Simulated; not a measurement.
**LiTa3O4: density, localisation and related maps**

```
Li Ta O
1.0
     2.98024    0.00000    0.00000
    -1.49012    2.58097    0.00000
     0.00000    0.00000   12.72017
Li Ta O
1 3 4
Direct
  0.00000 0.00000 0.75296
  0.00000 0.00000 0.27299
  0.33333 0.66667 0.00593
  0.33333 0.66667 0.54179
  0.00000 0.00000 0.90458
  0.00000 0.00000 0.43063
  0.33333 0.66667 0.68547
  0.33333 0.66667 0.16565
```

Space group P3m1; a cell that goes back to a database of computed crystals (as listed there, or changed since), not necessarily the ambient phase; a generated structure, not necessarily the stable one.

All numbers below come from an electronic-structure code, DFT PBE, scalar-relativistic, plane waves, PAW.

The density is the valence pseudo-density of a PAW calculation; it isn't the true density close to the nuclei.

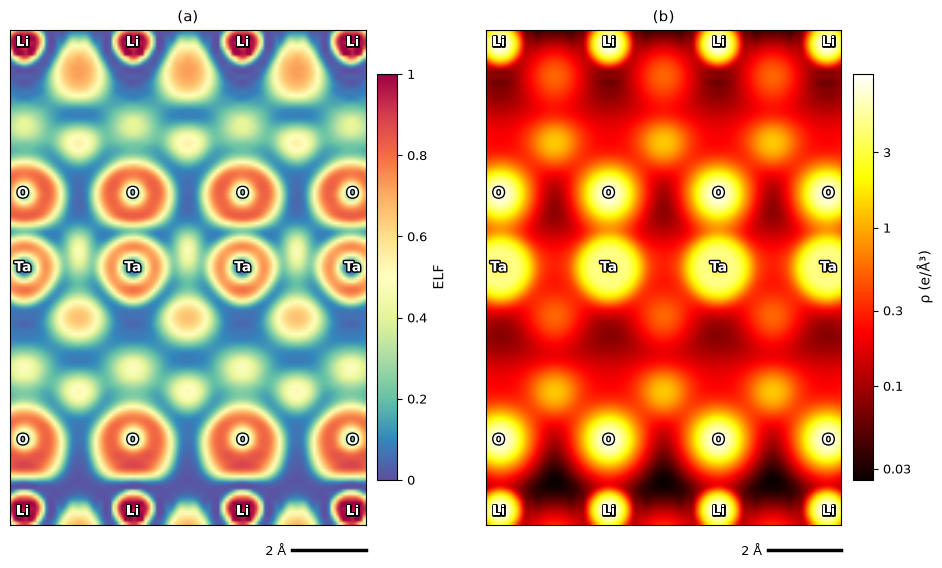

Figure 1. (a) ELF; (b) valence pseudo-density on the (100) plane of the conventional cell.

Question: Interpret the plot.

Answer: The plane passes through Li, Ta and O nuclei. Atoms just off the plane (Ta, 0.9 Å away and O, 0.9 Å away) can leave unmarked features too. Li–O (1.93 Å): ρ at the midpoint is about 0.39 e/Å³; the ELF peaks at about 0.90 in the valence shell of O, 0.7 Å from its nucleus, and is about 0.60 at the midpoint. Ta–Ta (2.98 Å): ρ is about 0.29 e/Å³ halfway; the ELF is about 0.35 at the midpoint. Ta–O (2.01 Å): ρ at the midpoint is about 0.87 e/Å³; the ELF peaks at about 0.85 in the valence shell of O, 0.6 Å from its nucleus, and drops to about 0.25 between the two atoms: no localised pair shows between them. Between the atoms the lowest density in this plane is 0.03 e/Å³. The features right at Li and Ta lie inside the PAW spheres, where the map follows smoothed inner orbitals and isn't to be read closely.

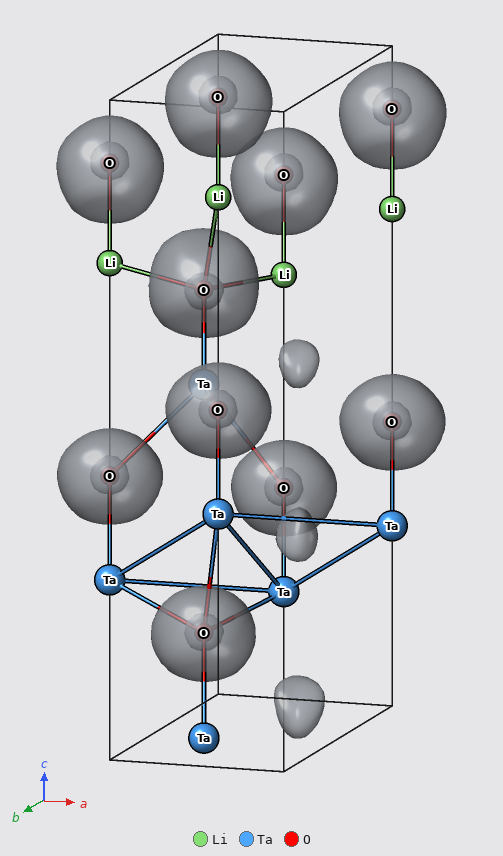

Figure 2. Isosurface of the ELF at 0.65 (grey), seen at an oblique angle. Core shells and regions of very low density are left out. Sticks mark near contacts.

Question: Where are the electrons localised?

Answer: The ELF exceeds this value in four regions wrapped around O (the valence shell of each) and three pockets between the atoms, centred on no nucleus (multi-centre or interstitial), counted in one cell of 8 atoms. Regions shared between cells count once. Along the contacts the grid gives the following. Ta–O (1.83 Å): the ELF peaks at about 0.80 in the valence shell of O, 0.5 Å from its nucleus, and drops to about 0.35 between the two atoms. Li–O (1.92 Å): the ELF peaks at about 0.85 in the valence shell of O, 0.6 Å from its nucleus, and is about 0.55 at the midpoint.

Question: Metal or insulator at this level of theory?

Answer: It has no gap at the Fermi level in this calculation; for some compounds with open d or f shells that is a failure of the functional, or of the magnetic order tried, and not a property.

Run time: the PBE cell relaxation behind this (8 atoms in its input) needed 3.6 min (wall time) on one thread of Intel Xeon at 2.7 GHz, with a peak memory of 0.52 GiB. The command was `dft run input.yaml --threads 1 --pin off --max-ram 2560MiB --backend cpu --events-out ev --progress --plain --runs-dir out`. The host was shared with other jobs. The program was a development build.
